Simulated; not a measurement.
# Geometry relaxation, with input and output: Al$_{2}$GaN$_{3}$ (part 1 of 2)

Al$_{2}$GaN$_{3}$ (P1, 6 atoms in the cell), computed with DFT, PBEsol, plane waves, PAW, no spin polarisation.

The structure was built on a prototype by a generator; it need not be a known phase.

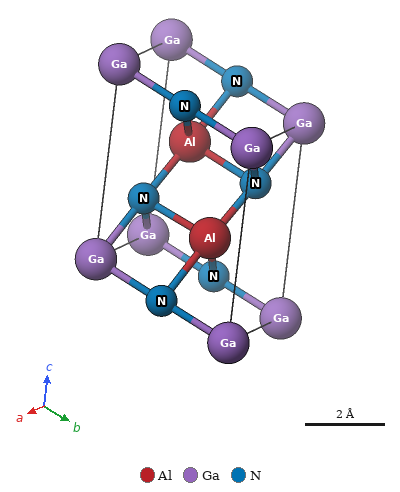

Figure 1. The input geometry (ball-and-stick view of the reduced cell, seen slightly off an axis). Near neighbours in the crystal (not all of them lie inside the picture): Al has 6 N at 1.93 to 2.14 Å; Ga has 6 N at 2.04 to 2.17 Å; N has 4 Al at 1.93 to 2.14 Å and 2 Ga at 2.04 to 2.17 Å.

**Summary**

```json
{"quantity": "outcome", "value": "converged"}
{"quantity": "space group (tolerance 0.01 Å)", "value": "P1 (1) → Immm (71)"}
{"quantity": "electrons treated", "value": "34"}
{"quantity": "free energy", "value": "−5933.3402 eV"}
{"quantity": "Fermi energy", "value": "13.217 eV"}
{"quantity": "gap on the k-point mesh", "value": "2.65 eV"}
{"quantity": "pressure", "value": "0.00 GPa"}
{"quantity": "final volume", "value": "51.98 Å³"}
{"quantity": "largest force (length of the vector) at the end", "value": "0.001 eV/Å"}
{"quantity": "final cell", "value": "a = 5.032 Å, b = 5.032 Å, c = 2.905 Å, α = 106.77°, β = 106.77°, γ = 48.16°"}
{"quantity": "hardware", "value": "2 threads of Arm Neoverse V2, 24 GiB of memory available, shared host"}
{"quantity": "wall time", "value": "52 s (CPU time 1.7 min)"}
{"quantity": "peak memory", "value": "0.46 GiB"}
```

**Input**
```yaml
crystal:
  lattice:
    - [4.4963332525, -2.0877997885, -0.6223704824]
    - [4.4847621558, 2.0589806338, -0.6124957289]
    - [-0.4666522199, 0.0083100855, 2.894067114]
  atoms:
    - { symbol: Al, position: [0.6698868789, 0.6817953476, 0.6705337907] }
    - { symbol: Al, position: [0.3310139297, 0.3273491149, 0.3322488974] }
    - { symbol: Ga, position: [0.0008146908, -0.0035850733, -0.0030112671] }
    - { symbol: "N", position: [0.8270282082, 0.8307138674, 0.3317922813] }
    - { symbol: "N", position: [0.497730405, 0.499896839, 0.0024600589] }
    - { symbol: "N", position: [0.1764521501, 0.1685054225, 0.6849376678] }
kpoints:
  mp_grid: { grid: [6, 6, 6] }
hamiltonian:
  xc: pbesol
scf:
  occupations: { method: fermi_dirac, width: 0.05 }
relax:
  f_tol: 0.01
  cell: {}
  max_steps: 120
output:
  write_density: true
  write_potential: true
  elf: true
  volumetric_format: npy
```

Run as:
```bash
dft run input.yaml --threads 2 --pin off --max-ram 2211MiB --backend cpu --events-out ev --progress --plain --runs-dir out
```

**What the program printed**
```
Engine: dft, aarch64-unknown-linux-gnu
Pseudopotentials: kind: paw
Pseudopotential: Al, paw, valence charge 3, recommended cutoff 420 eV (normal), Al.paw
Pseudopotential: Ga, paw, valence charge 13, recommended cutoff 420 eV (normal), Ga.paw
Pseudopotential: N, paw, valence charge 5, recommended cutoff 420 eV (normal), N.paw
Functional definition: PBEsol
  exchange = pbesol_x
  correlation = pbesol_c
Crystal: 6 atoms, lattice volume = 52.696 Å³
Basis set: ecut = 420 eV, 1021 PW (Γ), exchange–correlation on 72×72×40 points (8 copies of the dense FFT grid, shifted against one another)
Bands: 23, of which v1, the nominal top of the filled ones, is band 17 counted from 1 (16 counted from 0)
Symmetry: 1 space group operations
Space group: P1 (ITA 1), of the structure as read, at distance tolerance 3.7e-5 Å
k-points: 112 of 216 (time reversal used)
Non-local potential: Al, projectors of the file, l = 0: 2, l = 1: 2, l = 2: 1
Non-local potential: Ga, projectors of the file, l = 0: 2, l = 1: 2, l = 2: 3, l = 3: 1
Non-local potential: N, projectors of the file, l = 0: 2, l = 1: 2, l = 2: 1
PAW form: soft (Blöchl's): semilocal exchange-correlation on the pseudo side does not see the compensation charge
PAW frozen core: Al, regenerated for the run's functional, and the local potential with it (the file was generated under x = pbe(κ = 0.804, μ = 0.2195149727645171), c = pbe(β = 0.06672455060314922))
PAW frozen core: Ga, regenerated for the run's functional, and the local potential with it (the file was generated under x = pbe(κ = 0.804, μ = 0.2195149727645171), c = pbe(β = 0.06672455060314922))
PAW frozen core: N, regenerated for the run's functional, and the local potential with it (the file was generated under x = pbe(κ = 0.804, μ = 0.2195149727645171), c = pbe(β = 0.06672455060314922))
PAW one-centre angular grid: Al, 110 points (default); XC on 64 Gauss nodes
PAW one-centre angular grid: Ga, 590 points (default); XC on 64 Gauss nodes
PAW one-centre angular grid: N, 110 points (default); XC on 64 Gauss nodes
Initial density: superposition of atomic densities (neutral atoms: chi_scale 0, normalization atom), corrected by the library's trained network
Initial wavefunctions: pseudopotential atomic-orbital guess
Functional: x = pbesol(κ = 0.804, μ = 0.12345679012345678), c = pbesol(β = 0.046)
SCF iter   1: F=—  HF=-5933.227188 eV  |F-HF|=—  |Δ(HF+E_count)|=         —  Δρ=1.16e-2  dr2=6.85e-2  ethr=1.77e-3  ⟨swp⟩=6.2  Hψ=12954  notcnv=0  defer=11
preconditioner: auto → none  [insulator: Δε(μ)=2.381 eV  Ē_g=15.930 eV  σ=0.050 eV  W_gap=1.00  n_scr=10 (ndim 8)  ℏωp=29.8 eV  f_vac=0.000  D(μ)=0.00/eV (n_scr^D=0)  ε∞_Penn≈4.5]
SCF iter   2: F=—  HF=-5933.206087 eV  |F-HF|=—  |Δ(HF+E_count)|=   2.11e-2  Δρ=2.10e-3  dr2=2.23e-3  ethr=2.01e-4  ⟨swp⟩=2.5  Hψ=4867  notcnv=0  defer=171
SCF iter   3: F=—  HF=-5933.205611 eV  |F-HF|=—  |Δ(HF+E_count)|=   4.76e-4  Δρ=6.46e-4  dr2=7.92e-5  ethr=6.55e-6  ⟨swp⟩=2.0  Hψ=3415  notcnv=0  defer=171
SCF iter   4: F=—  HF=-5933.205630 eV  |F-HF|=—  |Δ(HF+E_count)|=   1.86e-5  Δρ=1.44e-4  dr2=8.14e-6  ethr=2.33e-7  ⟨swp⟩=2.1  Hψ=3375  notcnv=0  defer=171
SCF iter   5: F=—  HF=-5933.205623 eV  |F-HF|=—  |Δ(HF+E_count)|=   7.23e-6  Δρ=2.27e-5  dr2=2.26e-7  ethr=2.39e-8  ⟨swp⟩=2.0  Hψ=4260  notcnv=0  defer=171
SCF iter   6: F=-5933.205623 eV  HF=-5933.205623 eV  |F-HF|=3.06e-9  |Δ(HF+E_count)|=   5.21e-8  Δρ=4.96e-6  dr2=7.65e-9  ethr=2.94e-10  ⟨swp⟩=7.8  Hψ=14419  notcnv=0
SCF 1 converged in 6 iterations: F = -5933.205623 eV  dr2 = 7.65e-9
  greatest PAW one-centre occupation: 0.998 electrons in one spin orbital (limit 2), on the Ga atom at site 2 (counted from 0), in its partial waves of l = 2
relax step   1: F+E_penalty+E_count = -5933.20562270 eV  Δ(F+E_penalty+E_count) = +0.000e0 eV  max|allowed force component| = 1.585e0 eV/Å  Δτ_max = 0.0000 Å  P = -2.094 GPa  Ω = 52.696 Å³  (6 SCF iters, dr2 threshold 1.00e-7 eV, accepted)
Crystal: 6 atoms, lattice volume = 52.312 Å³
Basis set: ecut = 420 eV, 1023 PW (Γ), exchange–correlation on 72×72×40 points (8 copies of the dense FFT grid, shifted against one another)
Initial density: handed on by an earlier stage of this run
Initial wavefunctions: those handed on with the density
iter 1 solved again at ethr=2.30e-5 eV; its pass at ethr=3.10e-3 eV (dr2=7.83e-3 eV) is discarded
SCF iter   1: F=—  HF=-5933.288567 eV  |F-HF|=—  |Δ(HF+E_count)|=         —  Δρ=4.98e-3  dr2=7.98e-3  ethr=2.30e-5  ⟨swp⟩=1.5  Hψ=14704  notcnv=0
preconditioner: auto → none  [insulator: Δε(μ)=2.534 eV  Ē_g=16.047 eV  σ=0.050 eV  W_gap=1.00  n_scr=10 (ndim 8)  ℏωp=29.9 eV  f_vac=0.000  D(μ)=0.00/eV (n_scr^D=0)  ε∞_Penn≈4.5]
SCF iter   2: F=—  HF=-5933.286252 eV  |F-HF|=—  |Δ(HF+E_count)|=   2.31e-3  Δρ=1.89e-3  dr2=7.00e-4  ethr=2.30e-5  ⟨swp⟩=2.5  Hψ=4098  notcnv=0
SCF iter   3: F=—  HF=-5933.286139 eV  |F-HF|=—  |Δ(HF+E_count)|=   1.13e-4  Δρ=4.71e-4  dr2=3.81e-5  ethr=2.06e-6  ⟨swp⟩=2.0  Hψ=4480  notcnv=0
SCF iter   4: F=—  HF=-5933.286142 eV  |F-HF|=—  |Δ(HF+E_count)|=   2.79e-6  Δρ=7.66e-5  dr2=1.31e-6  ethr=1.12e-7  ⟨swp⟩=2.9  Hψ=4817  notcnv=0
iter 5 did not close the SCF: its close was put off for the readings that it lacked (scf_convergence_deferred on its scf_iter line)
SCF iter   5: F=-5933.286142 eV  HF=-5933.286142 eV  |F-HF|=1.06e-7  |Δ(HF+E_count)|=   4.17e-7  Δρ=2.09e-5  dr2=1.13e-7  ethr=3.86e-9  ⟨swp⟩=2.0  Hψ=4377  notcnv=0
SCF iter   6: F=-5933.286142 eV  HF=-5933.286142 eV  |F-HF|=1.69e-8  |Δ(HF+E_count)|=   1.92e-8  Δρ=4.95e-6  dr2=6.68e-9  ethr=3.34e-10  ⟨swp⟩=6.0  Hψ=15913  notcnv=0
SCF 2 converged in 6 iterations: F = -5933.286142 eV  dr2 = 6.68e-9
relax step   2: F+E_penalty+E_count = -5933.28614224 eV  Δ(F+E_penalty+E_count) = -8.052e-2 eV  max|allowed force component| = 7.729e-1 eV/Å  Δτ_max = 0.0386 Å  P = -0.912 GPa  Ω = 52.312 Å³  energy of the carried Pulay correction = +1.428e-3 eV  (6 SCF iters, dr2 threshold 6.00e-7 eV, accepted)
Crystal: 6 atoms, lattice volume = 51.982 Å³
iter 1 solved again at ethr=2.56e-5 eV; its pass at ethr=3.10e-3 eV (dr2=8.71e-3 eV) is discarded
SCF iter   1: F=—  HF=-5933.334665 eV  |F-HF|=—  |Δ(HF+E_count)|=         —  Δρ=4.43e-3  dr2=8.71e-3  ethr=2.56e-5  ⟨swp⟩=1.6  Hψ=13868  notcnv=0
preconditioner: auto → none  [insulator: Δε(μ)=2.551 eV  Ē_g=16.118 eV  σ=0.050 eV  W_gap=1.00  n_scr=10 (ndim 8)  ℏωp=30.0 eV  f_vac=0.000  D(μ)=0.00/eV (n_scr^D=0)  ε∞_Penn≈4.5]
SCF iter   2: F=—  HF=-5933.331999 eV  |F-HF|=—  |Δ(HF+E_count)|=   2.67e-3  Δρ=1.40e-3  dr2=4.91e-4  ethr=2.56e-5  ⟨swp⟩=2.0  Hψ=3811  notcnv=0
SCF iter   3: F=—  HF=-5933.331886 eV  |F-HF|=—  |Δ(HF+E_count)|=   1.12e-4  Δρ=4.32e-4  dr2=3.87e-5  ethr=1.44e-6  ⟨swp⟩=2.1  Hψ=4489  notcnv=0
SCF iter   4: F=—  HF=-5933.331889 eV  |F-HF|=—  |Δ(HF+E_count)|=   2.28e-6  Δρ=9.26e-5  dr2=2.18e-6  ethr=1.14e-7  ⟨swp⟩=3.0  Hψ=4966  notcnv=0
iter 5 did not close the SCF: its close was put off for the readings that it lacked (scf_convergence_deferred on its scf_iter line)
SCF iter   5: F=-5933.331888 eV  HF=-5933.331888 eV  |F-HF|=2.91e-8  |Δ(HF+E_count)|=   8.08e-7  Δρ=2.74e-5  dr2=1.56e-7  ethr=6.41e-9  ⟨swp⟩=2.0  Hψ=4373  notcnv=0
SCF iter   6: F=-5933.331888 eV  HF=-5933.331888 eV  |F-HF|=4.99e-9  |Δ(HF+E_count)|=   3.57e-8  Δρ=7.01e-6  dr2=1.35e-8  ethr=4.60e-10  ⟨swp⟩=6.0  Hψ=15802  notcnv=0
SCF 3 converged in 6 iterations: F = -5933.331888 eV  dr2 = 1.35e-8
relax step   3: F+E_penalty+E_count = -5933.33188789 eV  Δ(F+E_penalty+E_count) = -4.575e-2 eV  max|allowed force component| = 2.040e-1 eV/Å  Δτ_max = 0.0337 Å  P = +0.220 GPa  Ω = 51.982 Å³  energy of the carried Pulay correction = +2.663e-3 eV  (6 SCF iters, dr2 threshold 6.00e-7 eV, accepted)
Crystal: 6 atoms, lattice volume = 51.958 Å³
Basis set: ecut = 420 eV, 1025 PW (Γ), exchange–correlation on 72×72×40 points (8 copies of the dense FFT grid, shifted against one another)
iter 1 solved again at ethr=1.51e-5 eV; its pass at ethr=3.10e-3 eV (dr2=5.14e-3 eV) is discarded
SCF iter   1: F=—  HF=-5933.343880 eV  |F-HF|=—  |Δ(HF+E_count)|=         —  Δρ=3.60e-3  dr2=5.13e-3  ethr=1.51e-5  ⟨swp⟩=1.6  Hψ=14117  notcnv=0
preconditioner: auto → none  [insulator: Δε(μ)=2.643 eV  Ē_g=16.122 eV  σ=0.050 eV  W_gap=1.00  n_scr=10 (ndim 8)  ℏωp=30.0 eV  f_vac=0.000  D(μ)=0.00/eV (n_scr^D=0)  ε∞_Penn≈4.5]
SCF iter   2: F=—  HF=-5933.342016 eV  |F-HF|=—  |Δ(HF+E_count)|=   1.86e-3  Δρ=1.32e-3  dr2=4.26e-4  ethr=1.51e-5  ⟨swp⟩=2.5  Hψ=4377  notcnv=0
SCF iter   3: F=—  HF=-5933.341898 eV  |F-HF|=—  |Δ(HF+E_count)|=   1.17e-4  Δρ=3.10e-4  dr2=2.26e-5  ethr=1.25e-6  ⟨swp⟩=3.0  Hψ=4931  notcnv=0
SCF iter   4: F=—  HF=-5933.341903 eV  |F-HF|=—  |Δ(HF+E_count)|=   5.05e-6  Δρ=7.08e-5  dr2=1.44e-6  ethr=6.65e-8  ⟨swp⟩=2.0  Hψ=4283  notcnv=0
iter 5 did not close the SCF: its close was put off for the readings that it lacked (scf_convergence_deferred on its scf_iter line)
SCF iter   5: F=-5933.341903 eV  HF=-5933.341904 eV  |F-HF|=1.66e-7  |Δ(HF+E_count)|=   1.98e-7  Δρ=2.33e-5  dr2=1.35e-7  ethr=4.23e-9  ⟨swp⟩=2.0  Hψ=4420  notcnv=0
SCF iter   6: F=-5933.341904 eV  HF=-5933.341904 eV  |F-HF|=1.11e-9  |Δ(HF+E_count)|=   2.52e-8  Δρ=5.89e-6  dr2=7.81e-9  ethr=3.96e-10  ⟨swp⟩=6.1  Hψ=16596  notcnv=0
SCF 4 converged in 6 iterations: F = -5933.341904 eV  dr2 = 7.81e-9
relax step   4: F+E_penalty+E_count = -5933.34190357 eV  Δ(F+E_penalty+E_count) = -1.002e-2 eV  max|allowed force component| = 1.054e-2 eV/Å  Δτ_max = 0.0216 Å  P = +0.183 GPa  Ω = 51.958 Å³  energy of the carried Pulay correction = +2.751e-3 eV  (6 SCF iters, dr2 threshold 6.00e-7 eV, accepted)
Crystal: 6 atoms, lattice volume = 51.999 Å³
iter 1 solved again at ethr=6.63e-8 eV; its pass at ethr=3.10e-3 eV (dr2=2.25e-5 eV) is discarded
SCF iter   1: F=—  HF=-5933.341865 eV  |F-HF|=—  |Δ(HF+E_count)|=         —  Δρ=2.43e-4  dr2=2.60e-5  ethr=6.63e-8  ⟨swp⟩=2.0  Hψ=13266  notcnv=0
preconditioner: auto → none  [insulator: Δε(μ)=2.638 eV  Ē_g=16.108 eV  σ=0.050 eV  W_gap=1.00  n_scr=10 (ndim 8)  ℏωp=30.0 eV  f_vac=0.000  D(μ)=0.00/eV (n_scr^D=0)  ε∞_Penn≈4.5]
SCF iter   2: F=—  HF=-5933.341821 eV  |F-HF|=—  |Δ(HF+E_count)|=   4.42e-5  Δρ=7.55e-5  dr2=2.18e-6  ethr=6.63e-8  ⟨swp⟩=2.0  Hψ=3562  notcnv=0
iter 3 did not close the SCF: its close was put off for the readings that it lacked (scf_convergence_deferred on its scf_iter line)
SCF iter   3: F=-5933.341820 eV  HF=-5933.341820 eV  |F-HF|=5.42e-8  |Δ(HF+E_count)|=   7.62e-7  Δρ=1.61e-5  dr2=8.08e-8  ethr=6.41e-9  ⟨swp⟩=2.3  Hψ=4522  notcnv=0
iter 4 did not close the SCF: its close was put off for the readings that it lacked (scf_convergence_deferred on its scf_iter line)
SCF iter   4: F=-5933.341820 eV  HF=-5933.341820 eV  |F-HF|=1.94e-8  |Δ(HF+E_count)|=   1.88e-8  Δρ=4.93e-6  dr2=8.24e-9  ethr=2.38e-10  ⟨swp⟩=2.0  Hψ=4313  notcnv=0
iter 5 did not close the SCF: its close was put off for the readings that it lacked (scf_convergence_deferred on its scf_iter line)
SCF iter   5: F=-5933.341820 eV  HF=-5933.341820 eV  |F-HF|=2.09e-11  |Δ(HF+E_count)|=   7.03e-9  Δρ=1.43e-6  dr2=3.77e-10  ethr=2.42e-11  ⟨swp⟩=2.0  Hψ=4415  notcnv=0
SCF iter   6: F=-5933.341820 eV  HF=-5933.341820 eV  |F-HF|=1.27e-11  |Δ(HF+E_count)|=  6.46e-11  Δρ=1.66e-7  dr2=2.05e-11  ethr=1.11e-12  ⟨swp⟩=4.0  Hψ=12549  notcnv=0
SCF 5 converged in 6 iterations: F = -5933.341820 eV  dr2 = 2.05e-11
relax step   5: F+E_penalty+E_count = -5933.34182033 eV  Δ(F+E_penalty+E_count) = +8.324e-5 eV  max|allowed force component| = 2.685e-3 eV/Å  Δτ_max = 0.0006 Å  P = -0.020 GPa  Ω = 51.999 Å³  energy of the carried Pulay correction = +2.599e-3 eV  (6 SCF iters, dr2 threshold 3.83e-7 eV, accepted)
Initial wavefunctions: pseudopotential atomic-orbital guess (no wavefunctions were taken with the density)
iter 1 solved again at ethr=5.31e-8 eV; its pass at ethr=3.10e-3 eV (dr2=1.80e-5 eV) is discarded
SCF iter   1: F=—  HF=-5933.340160 eV  |F-HF|=—  |Δ(HF+E_count)|=         —  Δρ=2.48e-4  dr2=1.71e-6  ethr=5.31e-8  ⟨swp⟩=3.0  Hψ=20168  notcnv=0
preconditioner: auto → none  [insulator: Δε(μ)=2.640 eV  Ē_g=16.108 eV  σ=0.050 eV  W_gap=1.00  n_scr=10 (ndim 8)  ℏωp=30.0 eV  f_vac=0.000  D(μ)=0.00/eV (n_scr^D=0)  ε∞_Penn≈4.5]
SCF iter   2: F=—  HF=-5933.340139 eV  |F-HF|=—  |Δ(HF+E_count)|=   2.14e-5  Δρ=1.24e-4  dr2=4.23e-7  ethr=5.02e-9  ⟨swp⟩=2.1  Hψ=4475  notcnv=0
SCF iter   3: F=—  HF=-5933.340144 eV  |F-HF|=—  |Δ(HF+E_count)|=   5.18e-6  Δρ=1.16e-5  dr2=1.85e-8  ethr=1.24e-9  ⟨swp⟩=2.8  Hψ=4771  notcnv=0
SCF iter   4: F=—  HF=-5933.340144 eV  |F-HF|=—  |Δ(HF+E_count)|=   1.30e-8  Δρ=2.03e-6  dr2=5.67e-10  ethr=5.44e-11  ⟨swp⟩=2.0  Hψ=4433  notcnv=0
iter 5 did not close the SCF: its close was put off for the readings that it lacked (scf_convergence_deferred on its scf_iter line)
SCF iter   5: F=-5933.340144 eV  HF=-5933.340144 eV  |F-HF|=4.09e-11  |Δ(HF+E_count)|=  4.05e-10  Δρ=6.32e-7  dr2=5.45e-11  ethr=1.67e-12  ⟨swp⟩=2.1  Hψ=4353  notcnv=0
SCF iter   6: F=-5933.340144 eV  HF=-5933.340144 eV  |F-HF|=0.00e0  |Δ(HF+E_count)|=  4.46e-11  Δρ=7.08e-8  dr2=1.48e-12  ethr=1.00e-12  ⟨swp⟩=4.2  Hψ=10858  notcnv=0
SCF 6 converged in 6 iterations: F = -5933.340144 eV  dr2 = 1.48e-12
relax step   6: F+E_penalty+E_count = -5933.34014378 eV  Δ(F+E_penalty+E_count) = +1.677e-3 eV  max|allowed force component| = 2.459e-3 eV/Å  Δτ_max = 0.0000 Å  P = -0.076 GPa  Ω = 51.999 Å³  stress off target by 1.71e-1 GPa  SCF on the basis re-selected at this cell (its energy is not comparable with the rows above)  (6 SCF iters)
basis re-selected at this cell: Δ(F+E_penalty+E_count) = +1.677e-3 eV, ΔP = -0.056 GPa vs the last step (what re-selecting the basis moved, of the pressure what is left beyond the Pulay correction that the steps carried, after the strain that the cell walked since its last selection, with what the two solves' SCF thresholds leave and, on support functions, any second-order correction that the steps lacked; it is no measure of the basis error at this ecutwfc). This SCF's stress stands 1.71e-1 GPa from its target on what of the cell is left free (relax.cell.stress_tol is 5.00e-2 GPa) and its largest allowed force component is 2.46e-3 eV/Å (relax.f_tol is 1.00e-2 eV/Å): not within both, so this SCF does not close the relaxation
Crystal: 6 atoms, lattice volume = 51.984 Å³
iter 1 solved again at ethr=1.67e-8 eV; its pass at ethr=3.10e-3 eV (dr2=5.69e-6 eV) is discarded
SCF iter   1: F=—  HF=-5933.340264 eV  |F-HF|=—  |Δ(HF+E_count)|=         —  Δρ=1.32e-4  dr2=6.98e-6  ethr=1.67e-8  ⟨swp⟩=2.1  Hψ=13032  notcnv=0
preconditioner: auto → none  [insulator: Δε(μ)=2.647 eV  Ē_g=16.111 eV  σ=0.050 eV  W_gap=1.00  n_scr=10 (ndim 8)  ℏωp=30.0 eV  f_vac=0.000  D(μ)=0.00/eV (n_scr^D=0)  ε∞_Penn≈4.5]
SCF iter   2: F=—  HF=-5933.340226 eV  |F-HF|=—  |Δ(HF+E_count)|=   3.80e-5  Δρ=4.86e-5  dr2=8.68e-7  ethr=1.67e-8  ⟨swp⟩=2.4  Hψ=4065  notcnv=0
iter 3 did not close the SCF: its close was put off for the readings that it lacked (scf_convergence_deferred on its scf_iter line)
SCF iter   3: F=-5933.340226 eV  HF=-5933.340226 eV  |F-HF|=1.51e-8  |Δ(HF+E_count)|=   3.09e-7  Δρ=7.09e-6  dr2=1.98e-8  ethr=2.55e-9  ⟨swp⟩=2.2  Hψ=4488  notcnv=0
iter 4 did not close the SCF: its close was put off for the readings that it lacked (scf_convergence_deferred on its scf_iter line)
SCF iter   4: F=-5933.340226 eV  HF=-5933.340226 eV  |F-HF|=1.81e-9  |Δ(HF+E_count)|=   5.15e-9  Δρ=1.91e-6  dr2=1.00e-9  ethr=5.81e-11  ⟨swp⟩=2.0  Hψ=4407  notcnv=0
iter 5 did not close the SCF: its close was put off for the readings that it lacked (scf_convergence_deferred on its scf_iter line)
SCF iter   5: F=-5933.340226 eV  HF=-5933.340226 eV  |F-HF|=1.73e-11  |Δ(HF+E_count)|=  5.73e-10  Δρ=7.56e-7  dr2=9.44e-11  ethr=2.95e-12  ⟨swp⟩=2.0  Hψ=4419  notcnv=0
SCF iter   6: F=-5933.340226 eV  HF=-5933.340226 eV  |F-HF|=1.82e-12  |Δ(HF+E_count)|=  1.27e-11  Δρ=1.24e-7  dr2=4.51e-12  ethr=1.00e-12  ⟨swp⟩=4.0  Hψ=11438  notcnv=0
SCF 7 converged in 6 iterations: F = -5933.340226 eV  dr2 = 4.51e-12
relax step   7: F+E_penalty+E_count = -5933.34022608 eV  Δ(F+E_penalty+E_count) = -8.230e-5 eV  max|allowed force component| = 6.716e-4 eV/Å  Δτ_max = 0.0003 Å  P = -0.002 GPa  Ω = 51.984 Å³  energy of the carried Pulay correction = +5.554e-5 eV  (6 SCF iters, accepted)
iter 1 solved again at ethr=5.62e-8 eV; its pass at ethr=3.10e-3 eV (dr2=1.91e-5 eV) is discarded
SCF iter   1: F=—  HF=-5933.340202 eV  |F-HF|=—  |Δ(HF+E_count)|=         —  Δρ=4.80e-6  dr2=2.37e-9  ethr=5.62e-8  ⟨swp⟩=3.1  Hψ=20055  notcnv=0
eigensolver tolerance schedule: the retry pair's looser diagonalisation over-reported the residual by 8055.89 of it (diagonalisation noise at 0.17 of the residual, at the tolerance the schedule requests for it); recorded, not acted on — ethr = c·dr2/N_el stays at c = 1.0e-1
preconditioner: auto → none  [insulator: Δε(μ)=2.646 eV  Ē_g=16.111 eV  σ=0.050 eV  W_gap=1.00  n_scr=10 (ndim 8)  ℏωp=30.0 eV  f_vac=0.000  D(μ)=0.00/eV (n_scr^D=0)  ε∞_Penn≈4.5]
SCF iter   2: F=—  HF=-5933.340165 eV  |F-HF|=—  |Δ(HF+E_count)|=   3.75e-5  Δρ=2.39e-6  dr2=7.25e-10  ethr=6.98e-12  ⟨swp⟩=3.1  Hψ=5093  notcnv=0
SCF iter   3: F=—  HF=-5933.340165 eV  |F-HF|=—  |Δ(HF+E_count)|=  4.40e-10  Δρ=1.41e-6  dr2=1.90e-10  ethr=2.13e-12  ⟨swp⟩=1.0  Hψ=2576  notcnv=0
iter 4 did not close the SCF: its close was put off for the readings that it lacked (scf_convergence_deferred on its scf_iter line)
SCF iter   4: F=-5933.340165 eV  HF=-5933.340165 eV  |F-HF|=5.46e-12  |Δ(HF+E_count)|=  3.07e-10  Δρ=1.17e-7  dr2=5.39e-12  ethr=1.00e-12  ⟨swp⟩=2.0  Hψ=4407  notcnv=0
iter 5 did not close the SCF: its close was put off for the readings that it lacked (scf_convergence_deferred on its scf_iter line)
SCF iter   5: F=-5933.340165 eV  HF=-5933.340165 eV  |F-HF|=0.00e0  |Δ(HF+E_count)|=  2.73e-12  Δρ=5.33e-8  dr2=1.13e-12  ethr=1.00e-12  ⟨swp⟩=1.0  Hψ=2576  notcnv=0
iter 6 did not close the SCF: its close was put off for the readings that it lacked (scf_convergence_deferred on its scf_iter line)
SCF iter   6: F=-5933.340165 eV  HF=-5933.340165 eV  |F-HF|=1.82e-12  |Δ(HF+E_count)|=  9.09e-13  Δρ=2.54e-8  dr2=2.31e-13  ethr=1.00e-12  ⟨swp⟩=1.0  Hψ=2576  notcnv=0
iter 7 did not close the SCF: its close was put off for the readings that it lacked (scf_convergence_deferred on its scf_iter line)
SCF iter   7: F=-5933.340165 eV  HF=-5933.340165 eV  |F-HF|=9.09e-13  |Δ(HF+E_count)|=  9.09e-13  Δρ=8.55e-9  dr2=2.41e-14  ethr=1.00e-12  ⟨swp⟩=1.0  Hψ=2576  notcnv=0
SCF iter   8: F=-5933.340165 eV  HF=-5933.340165 eV  |F-HF|=9.09e-13  |Δ(HF+E_count)|=  9.09e-13  Δρ=2.90e-9  dr2=2.49e-15  ethr=1.00e-12  ⟨swp⟩=2.2  Hψ=7618  notcnv=0
SCF 8 converged in 8 iterations: F = -5933.340165 eV  dr2 = 2.49e-15
relax step   8: F+E_penalty+E_count = -5933.34016488 eV  Δ(F+E_penalty+E_count) = +6.120e-5 eV  max|allowed force component| = 7.003e-4 eV/Å  Δτ_max = 0.0000 Å  P = -0.003 GPa  Ω = 51.984 Å³  stress off target by 1.10e-2 GPa  SCF on the basis re-selected at this cell (its energy is not comparable with the rows above)  (8 SCF iters)
```
